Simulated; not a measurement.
# Geometry relaxation, with input and output: AlGa$_{3}$As$_{4}$ (part 2 of 2)

The same run, continued: AlGa$_{3}$As$_{4}$ (Pmm2, 8 atoms in the cell); DFT, PBE, plane waves, PAW, no spin polarisation; cutoff 420 eV, 6×4×4 k-mesh, Fermi–Dirac smearing of 0.02 eV. The structure was built on a prototype by a generator; it need not be a known phase.

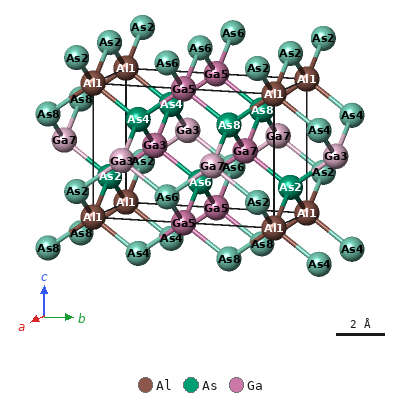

**Figure 1.** The geometry at step 4 of the log (ball-and-stick view of the cell of the calculation, seen slightly off an axis; neighbours outside the cell are drawn fainter; atoms are numbered from 1 in the order of the input).

```
basis re-selected at this cell: Δ(F+E_penalty+E_count) = -4.001e-5 eV, ΔP = +0.000 GPa vs the last step (what re-selecting the basis moved, of the pressure what is left beyond the Pulay correction that the steps carried, after the strain that the cell walked since its last selection, with what the two solves' SCF thresholds leave and, on support functions, any second-order correction that the steps lacked; it is no measure of the basis error at this ecutwfc). This SCF's stress stands 9.60e-3 GPa from its target on what of the cell is left free (relax.cell.stress_tol is 5.00e-2 GPa) and its largest allowed force component is 2.31e-3 eV/Å (relax.f_tol is 5.00e-3 eV/Å): within both
SCF converged after 6 iterations
Free energy (F): -31314.159607 eV
Harris-Foulkes:  -31314.159607 eV  (|F-HF|=1.82e-11)
Internal energy: -31314.159607 eV  (E = F + TS)
E sigma→0 (E₀):  -31314.159607 eV
Entropy (-TS):   -0.000000 eV (-0.000 meV/atom)
Fermi energy:    7.436637 eV
--- Per-component energies (eV) ---
  E_band       = -1263.287016
  E_kinetic    = 780.349201
  E_local      = -14603.106994  (includes V_loc(G=0)·N_el)
  E_nonlocal   = -1396.999318
  E_hartree    = 7393.412304
  E_xc         = -562.018080
  E_vxc        = -517.581330  (∫ρ·V_xc dr)
  E_paw        = -13776.742437  (= ΣΔE_a)
  E_vpaw       = -312.772997  (= ΣTr[D̂ρ^β])
  E_aug_tail   = -0.000325  (compensation charges beyond the density's cutoff)
  E_ewald      = -9149.053957
  E_smearing   = -0.000000  (= −TS)
  E_closure    = -0.000000  (closes the sum)
  Σ components = -31314.159607   (vs F -31314.159607, Δ=0.00e0)
--- Forces (eV/Å), atoms counted from 1 ---
  atom   1  Al     0.00000000    -0.00000000     0.00115213
  atom   2  As    -0.00000000     0.00000000    -0.00038460
  atom   3  Ga     0.00000000    -0.00005114     0.00135337
  atom   4  As    -0.00000000    -0.00061123    -0.00142367
  atom   5  Ga     0.00000000    -0.00000000     0.00168322
  atom   6  As    -0.00000000     0.00000000    -0.00230995
  atom   7  Ga     0.00000000     0.00005114     0.00135337
  atom   8  As    -0.00000000     0.00061123    -0.00142367
  max |Σ_I F_I| component: 2.11e-7 eV/Å
--- Stress (GPa, compression-positive) ---
        0.009601       0.000000      -0.000000
        0.000000      -0.008146      -0.000000
       -0.000000      -0.000000      -0.002104
  P = ⅓ Tr σ = -0.0002 GPa (-0.002 kbar)
--- Band table (eV; the first three rows and the last of 36) ---
  k-point 0: bands = ["-27.8221", "-27.8210", "-27.8204", "-27.8141", "-27.8126", "-27.7576", "-27.7573", "-27.7570", "-27.7569", "-27.7359", "-27.7356", "-27.7355", "-27.7348", "-27.7343", "-27.7341", "-27.6890", "-27.6874", "-27.6667", "-27.6634", "-27.6569", "-7.5357", "-7.4986", "-7.4932", "-7.4495", "-7.4478", "-7.4431", "-7.4379", "-7.4243", "-7.4184", "-7.4066", "-7.3934", "-7.3932", "-7.3881", "-7.3855", "-7.3781", "-5.0612", "-3.6468", "-3.5527", "-2.8664", "0.8328", "1.7296", "2.1696", "4.1036", "4.1079", "4.7388", "4.7480", "6.0441", "6.0966", "7.1468", "7.1545", "7.1554", "7.6973", "8.7020", "8.9700", "9.8785", "10.0882", "11.0028", "11.0053", "11.0094", "12.6768", "12.7633", "12.7953"]
  k-point 1: bands = ["-27.8221", "-27.8210", "-27.8204", "-27.8141", "-27.8126", "-27.7576", "-27.7573", "-27.7570", "-27.7569", "-27.7359", "-27.7356", "-27.7355", "-27.7348", "-27.7343", "-27.7341", "-27.6890", "-27.6874", "-27.6667", "-27.6634", "-27.6569", "-7.5296", "-7.5025", "-7.4927", "-7.4510", "-7.4460", "-7.4456", "-7.4390", "-7.4290", "-7.4239", "-7.4047", "-7.3919", "-7.3918", "-7.3872", "-7.3861", "-7.3780", "-4.8431", "-3.6006", "-3.5237", "-3.3542", "1.2320", "1.3548", "1.8571", "4.9723", "4.9729", "5.0151", "5.0478", "5.3749", "6.0703", "6.1373", "6.5837", "6.5878", "8.7104", "9.1897", "9.2158", "9.4924", "9.8827", "10.3820", "11.6866", "11.7374", "11.8510", "11.9025", "12.1341"]
  k-point 2: bands = ["-27.8221", "-27.8210", "-27.8204", "-27.8141", "-27.8126", "-27.7576", "-27.7573", "-27.7569", "-27.7569", "-27.7359", "-27.7356", "-27.7355", "-27.7348", "-27.7343", "-27.7341", "-27.6890", "-27.6873", "-27.6667", "-27.6634", "-27.6569", "-7.5187", "-7.5108", "-7.4922", "-7.4591", "-7.4403", "-7.4400", "-7.4395", "-7.4367", "-7.4321", "-7.4026", "-7.3908", "-7.3905", "-7.3871", "-7.3864", "-7.3778", "-4.2836", "-4.1709", "-3.5519", "-3.4453", "0.8729", "1.1359", "3.1183", "3.5728", "5.5834", "5.6015", "5.6907", "5.6966", "6.1255", "6.1436", "6.1797", "6.1862", "8.0813", "8.4367", "9.1835", "9.4862", "10.4299", "10.4835", "11.7020", "11.7245", "11.8321", "11.8799", "13.5334"]
  k-point 35: bands = ["-27.8221", "-27.8207", "-27.8202", "-27.8136", "-27.8129", "-27.7573", "-27.7573", "-27.7567", "-27.7566", "-27.7355", "-27.7355", "-27.7351", "-27.7349", "-27.7345", "-27.7345", "-27.6890", "-27.6872", "-27.6669", "-27.6638", "-27.6559", "-7.5285", "-7.5170", "-7.5038", "-7.4772", "-7.4335", "-7.4326", "-7.4310", "-7.4295", "-7.4240", "-7.3981", "-7.3962", "-7.3919", "-7.3898", "-7.3859", "-7.3796", "-3.2789", "-3.2279", "-3.2016", "-3.1318", "0.9841", "0.9900", "1.0004", "1.7337", "4.1708", "4.1744", "4.2018", "4.3455", "5.3976", "5.4135", "5.4578", "5.4726", "9.9933", "10.1410", "10.1579", "10.6700", "11.2481", "11.2783", "11.3743", "11.4443", "13.3831", "13.4259", "13.4272"]
--- Relaxed structure (5 steps of the walk, 5 accepted, 2 SCFs on fresh bases) ---
  F+E_penalty+E_count = -31314.15960723 eV   max|allowed force component| = 2.310e-3 eV/Å   (the final SCF, on the basis selected at the relaxed cell)
  cell:  # Å, volume = 189.2011 Å³
    - [4.063492933229355, 0.0, 0.0]
    - [0.0, 8.121692891054826, 0.0]
    - [0.0, 0.0, 5.732942208295645]
  atoms:
    - { symbol: Al, position: [2.72176623005793e-36, 1.751106482760016e-21, 0.0007493483479748384] }
    - { symbol: As, position: [0.5, 1.751106482760016e-21, 0.24847103808953766] }
    - { symbol: Ga, position: [0.5, 0.2500316559224132, 0.5000598815589263] }
    - { symbol: As, position: [2.72176623005793e-36, 0.24927267510386372, 0.7506776818313919] }
    - { symbol: Ga, position: [2.72176623005793e-36, 0.5000000000000001, -0.0004859157329812788] }
    - { symbol: As, position: [0.5, 0.5000000000000001, 0.249790402514832] }
    - { symbol: Ga, position: [0.5, 0.7499683440775871, 0.5000598815589263] }
    - { symbol: As, position: [2.72176623005793e-36, 0.7507273248961365, 0.7506776818313919] }
```

File rho_z.tsv
```
# z_ang	rho[e/angstrom^3]
# format = dft-planar-average/11
# lattice	4.063492933	0.000000000	0.000000000
# lattice	0.000000000	8.121692891	0.000000000
# lattice	0.000000000	0.000000000	5.732942208
# sites	8
# site	13	0.000000000	0.000000000	0.004295971
# site	33	2.031746467	0.000000000	1.424470102
# site	31	2.031746467	2.030680322	2.866814402
# site	33	0.000000000	2.024516113	4.303591767
# site	31	0.000000000	4.060846446	-0.002785727
# site	33	2.031746467	4.060846446	1.432033942
# site	31	2.031746467	6.091012569	2.866814402
# site	33	0.000000000	6.097176778	4.303591767
0.000000	6.130869e-1
0.143324	5.221882e-1
0.286647	3.566085e-1
0.429971	2.491387e-1
0.573294	2.172680e-1
0.716618	2.335259e-1
0.859941	3.015157e-1
1.003265	4.572073e-1
1.146588	7.128729e-1
1.289912	9.811009e-1
1.433236	1.094007e0
1.576559	9.656420e-1
1.719883	6.936944e-1
1.863206	4.455892e-1
2.006530	3.021741e-1
2.149853	2.494643e-1
2.293177	2.590277e-1
2.436500	3.508215e-1
2.579824	5.872538e-1
2.723148	9.298754e-1
2.866471	1.110103e0
3.009795	9.314930e-1
3.153118	5.889486e-1
3.296442	3.518255e-1
3.439765	2.595981e-1
3.583089	2.500146e-1
3.726412	3.030831e-1
3.869736	4.472150e-1
4.013060	6.959300e-1
4.156383	9.674627e-1
4.299707	1.094128e0
4.443030	9.794157e-1
4.586354	7.106066e-1
4.729677	4.555753e-1
4.873001	3.008558e-1
5.016324	2.336939e-1
5.159648	2.184480e-1
5.302972	2.524462e-1
5.446295	3.629686e-1
5.589619	5.284835e-1
```

File v_z.tsv
```
# z_ang	v_es[eV]	v_tot[eV]
# format = dft-planar-average/11
# xc	pbe
# density_cutoff_ev	1680
# datasets	Al=:simpson_from_first_knot:soft	As=:simpson_from_first_knot:soft	Ga=:simpson_from_first_knot:soft
# lattice	4.063492933	0.000000000	0.000000000
# lattice	0.000000000	8.121692891	0.000000000
# lattice	0.000000000	0.000000000	5.732942208
# sites	8
# site	13	0.000000000	0.000000000	0.004295971
# site	33	2.031746467	0.000000000	1.424470102
# site	31	2.031746467	2.030680322	2.866814402
# site	33	0.000000000	2.024516113	4.303591767
# site	31	0.000000000	4.060846446	-0.002785727
# site	33	2.031746467	4.060846446	1.432033942
# site	31	2.031746467	6.091012569	2.866814402
# site	33	0.000000000	6.097176778	4.303591767
0.000000	5.476753e0	-3.365752e0
0.143324	5.464608e0	-3.366787e0
0.286647	5.431557e0	-3.365094e0
0.429971	5.320014e0	-3.423909e0
0.573294	5.098533e0	-3.614545e0
0.716618	5.015849e0	-3.753570e0
0.859941	5.304787e0	-3.616840e0
1.003265	5.863587e0	-3.244225e0
1.146588	6.474604e0	-2.793771e0
1.289912	6.961944e0	-2.405868e0
1.433236	7.152857e0	-2.244693e0
1.576559	6.978996e0	-2.383601e0
1.719883	6.517985e0	-2.743493e0
1.863206	5.946992e0	-3.167282e0
2.006530	5.416777e0	-3.557273e0
2.149853	5.122575e0	-3.780344e0
2.293177	5.146893e0	-3.771358e0
2.436500	5.237937e0	-3.744925e0
2.579824	5.198301e0	-3.853206e0
2.723148	5.124666e0	-3.973261e0
2.866471	5.098871e0	-4.015260e0
3.009795	5.122630e0	-3.977170e0
3.153118	5.194009e0	-3.861196e0
3.296442	5.230316e0	-3.757778e0
3.439765	5.136111e0	-3.788159e0
3.583089	5.112110e0	-3.796668e0
3.726412	5.410434e0	-3.569079e0
3.869736	5.946059e0	-3.172688e0
4.013060	6.520711e0	-2.743599e0
4.156383	6.983208e0	-2.380415e0
4.299707	7.157386e0	-2.239571e0
4.443030	6.966753e0	-2.398905e0
4.586354	6.481060e0	-2.784062e0
4.729677	5.873684e0	-3.230658e0
4.873001	5.319312e0	-3.600491e0
5.016324	5.033193e0	-3.735150e0
5.159648	5.113072e0	-3.596353e0
5.302972	5.327301e0	-3.411560e0
5.446295	5.433478e0	-3.359434e0
5.589619	5.465000e0	-3.364534e0
```

Trajectory as extended XYZ (Å, eV, eV/Å), 7 frames, from step=1 to step=7
```
8
Lattice="3.8697 0.0000 0.0000 0.0000 7.7394 0.0000 0.0000 0.0000 5.4726" Properties=species:S:1:pos:R:3:forces:R:3 step=1 energy=-31313.29531 pressure_GPa=12.48
Al    0.0000    0.0000    0.0000    0.0000   0.0000   0.0280
As    1.9349    0.0000    1.3681    0.0000   0.0000  -0.1018
Ga    1.9349    1.9349    2.7363    0.0000   0.0320   0.0014
As    0.0000    1.9349    4.1044    0.0000  -0.0400   0.0463
Ga    0.0000    3.8697    0.0000    0.0000   0.0000  -0.0055
As    1.9349    3.8697    1.3681    0.0000   0.0000  -0.0160
Ga    1.9349    5.8046    2.7363    0.0000  -0.0320   0.0014
As    0.0000    5.8046    4.1044    0.0000   0.0400   0.0463
8
Lattice="4.0217 0.0000 0.0000 0.0000 8.0338 0.0000 0.0000 0.0000 5.6707" Properties=species:S:1:pos:R:3:forces:R:3 step=2 energy=-31314.11468 pressure_GPa=2.14
Al    0.0000    0.0000    0.0040    0.0000   0.0000   0.0095
As    2.0109    0.0000    1.4128    0.0000   0.0000  -0.0325
Ga    2.0109    2.0097    2.8359    0.0000   0.0071   0.0003
As    0.0000    2.0045    4.2554    0.0000  -0.0106   0.0096
Ga    0.0000    4.0169   -0.0016    0.0000   0.0000  -0.0132
As    2.0109    4.0169    1.4141    0.0000   0.0000   0.0164
Ga    2.0109    6.0241    2.8359    0.0000  -0.0071   0.0003
As    0.0000    6.0293    4.2554    0.0000   0.0106   0.0096
8
Lattice="4.0528 0.0000 0.0000 0.0000 8.1014 0.0000 0.0000 0.0000 5.7200" Properties=species:S:1:pos:R:3:forces:R:3 step=3 energy=-31314.15013 pressure_GPa=0.43
Al    0.0000    0.0000    0.0040    0.0000   0.0000   0.0029
As    2.0264    0.0000    1.4223    0.0000   0.0000  -0.0086
Ga    2.0264    2.0256    2.8603    0.0000   0.0026   0.0017
As    0.0000    2.0201    4.2936    0.0000  -0.0053   0.0011
Ga    0.0000    4.0507   -0.0027    0.0000   0.0000   0.0015
As    2.0264    4.0507    1.4286    0.0000   0.0000  -0.0014
Ga    2.0264    6.0757    2.8603    0.0000  -0.0026   0.0017
As    0.0000    6.0813    4.2936    0.0000   0.0053   0.0011
8
Lattice="4.0634 0.0000 0.0000 0.0000 8.1171 0.0000 0.0000 0.0000 5.7304" Properties=species:S:1:pos:R:3:forces:R:3 step=4 energy=-31314.15157 pressure_GPa=0.02
Al    0.0000    0.0000    0.0050    0.0000   0.0000  -0.0019
As    2.0317    0.0000    1.4239    0.0000   0.0000  -0.0003
Ga    2.0317    2.0297    2.8659    0.0000   0.0004  -0.0018
As    0.0000    2.0232    4.3013    0.0000   0.0004   0.0021
Ga    0.0000    4.0585   -0.0027    0.0000   0.0000  -0.0020
As    2.0317    4.0585    1.4306    0.0000   0.0000   0.0035
Ga    2.0317    6.0874    2.8659    0.0000  -0.0004  -0.0018
As    0.0000    6.0939    4.3013    0.0000  -0.0004   0.0021
8
Lattice="4.0634 0.0000 0.0000 0.0000 8.1171 0.0000 0.0000 0.0000 5.7304" Properties=species:S:1:pos:R:3:forces:R:3 step=5 energy=-31314.15957 pressure_GPa=0.06
Al    0.0000    0.0000    0.0050    0.0000   0.0000  -0.0019
As    2.0317    0.0000    1.4239    0.0000   0.0000  -0.0003
Ga    2.0317    2.0297    2.8659    0.0000   0.0005  -0.0018
As    0.0000    2.0232    4.3013    0.0000   0.0005   0.0021
Ga    0.0000    4.0585   -0.0027    0.0000   0.0000  -0.0020
As    2.0317    4.0585    1.4306    0.0000   0.0000   0.0035
Ga    2.0317    6.0874    2.8659    0.0000  -0.0005  -0.0018
As    0.0000    6.0939    4.3013    0.0000  -0.0005   0.0021
8
Lattice="4.0635 0.0000 0.0000 0.0000 8.1217 0.0000 0.0000 0.0000 5.7329" Properties=species:S:1:pos:R:3:forces:R:3 step=6 energy=-31314.15957 pressure_GPa=-0.00
Al    0.0000    0.0000    0.0043    0.0000   0.0000   0.0012
As    2.0317    0.0000    1.4245    0.0000   0.0000  -0.0004
Ga    2.0317    2.0307    2.8668    0.0000  -0.0001   0.0014
As    0.0000    2.0245    4.3036    0.0000  -0.0006  -0.0014
Ga    0.0000    4.0608   -0.0028    0.0000   0.0000   0.0017
As    2.0317    4.0608    1.4320    0.0000   0.0000  -0.0023
Ga    2.0317    6.0910    2.8668    0.0000   0.0001   0.0014
As    0.0000    6.0972    4.3036    0.0000   0.0006  -0.0014
8
Lattice="4.0635 0.0000 0.0000 0.0000 8.1217 0.0000 0.0000 0.0000 5.7329" Properties=species:S:1:pos:R:3:forces:R:3 step=7 energy=-31314.15961 pressure_GPa=-0.00
Al    0.0000    0.0000    0.0043    0.0000   0.0000   0.0012
As    2.0317    0.0000    1.4245    0.0000   0.0000  -0.0004
Ga    2.0317    2.0307    2.8668    0.0000  -0.0001   0.0014
As    0.0000    2.0245    4.3036    0.0000  -0.0006  -0.0014
Ga    0.0000    4.0608   -0.0028    0.0000   0.0000   0.0017
As    2.0317    4.0608    1.4320    0.0000   0.0000  -0.0023
Ga    2.0317    6.0910    2.8668    0.0000   0.0001   0.0014
As    0.0000    6.0972    4.3036    0.0000   0.0006  -0.0014
```

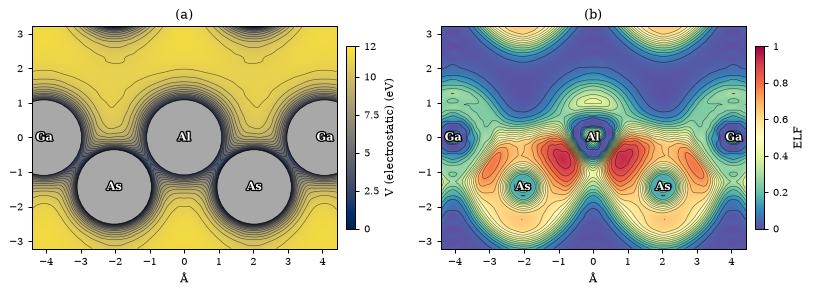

**Figure 2.** (a) electrostatic potential (local pseudopotential plus Hartree) felt by an electron; (b) electron localisation function on the (100) plane of the conventional cell. Grey discs, where drawn, cover atomic cores. Atoms in the plane: Al, As and Ga. Al–As (2.48 Å): the ELF peaks at about 0.95 between the atoms (localised, shared-pair bonding). Outside the cores the potential energy rises away from the atoms and is highest about 2.5 Å from the nearest atoms; outside the discs it spans about 10 eV, and its zero is arbitrary. The fields are those of the smooth PAW valence density.

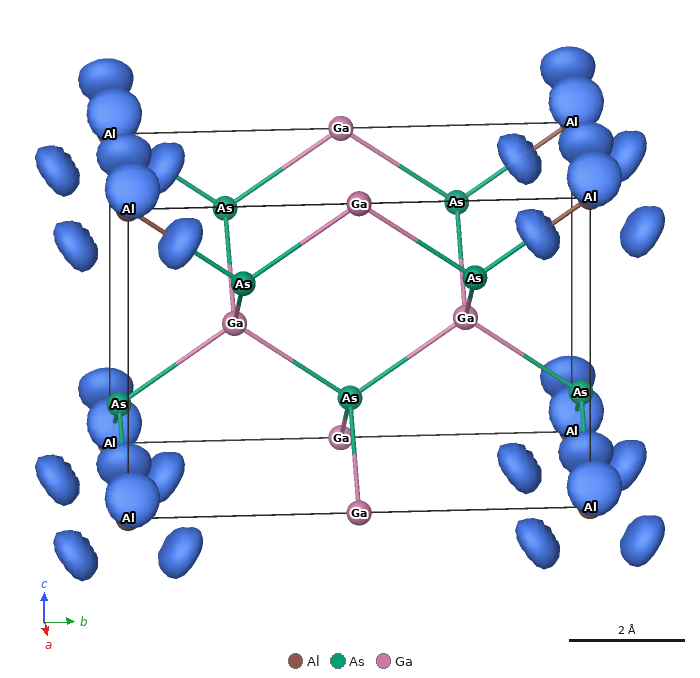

**Figure 3.** Isosurface of the ELF at 0.85 (blue), seen at an oblique angle. Only the valence region is drawn (cores and ρ < 0.01 e/Å³ removed). Sticks mark near contacts. The outline is the cell set on symmetry axes. Values along some short contacts: Al–As (2.48 Å): the ELF peaks at about 0.95 between the atoms, which marks a covalent bond. Ga–As (2.49 Å): the ELF peaks at about 0.80 between the atoms, which marks localised, shared-pair bonding.

The run was set up as follows.

Input
```yaml
crystal:
  lattice:
    - [3.8697038956, 0.0, 0.0]
    - [0.0, 7.7394077913, 0.0]
    - [0.0, 0.0, 5.4725877316]
  atoms:
    - { symbol: Al, position: [0.0, 0.0, 0.0] }
    - { symbol: As, position: [0.5, 0.0, 0.25] }
    - { symbol: Ga, position: [0.5, 0.25, 0.5] }
    - { symbol: As, position: [0.0, 0.25, 0.75] }
    - { symbol: Ga, position: [0.0, 0.5, 0.0] }
    - { symbol: As, position: [0.5, 0.5, 0.25] }
    - { symbol: Ga, position: [0.5, 0.75, 0.5] }
    - { symbol: As, position: [0.0, 0.75, 0.75] }
kpoints:
  mp_grid: { grid: [6, 4, 4] }
hamiltonian:
  xc: pbe
scf:
  occupations: { method: fermi_dirac, width: 0.02 }
relax:
  f_tol: 0.005
  cell: {}
output:
  write_density: true
  write_potential: true
  elf: true
  volumetric_format: npy
```

Launched with:
```bash
dft run input.yaml --threads 4 --pin off --max-ram 6451MiB --backend cpu --events-out ev --progress --plain --runs-dir out
```

Results in brief

```tsv
quantity	value
outcome	converged
space group (tolerance 0.01 Å)	Pmm2 (25)
electrons treated	102
free energy	−31314.1596 eV
Fermi energy	7.437 eV
band gap	0.54 eV
pressure	0.00 GPa
final volume	189.20 Å³
largest force (length of the vector) at the end	0.002 eV/Å
final cell	a = 4.063 Å, b = 8.122 Å, c = 5.733 Å, α = 90.00°, β = 90.00°, γ = 90.00°
hardware	4 threads of Intel Xeon @ 2.50GHz (Skylake/Cascade Lake), 189 GiB of memory available, shared host
wall time	2 min (CPU time 7.3 min)
peak memory	0.8 GiB
```
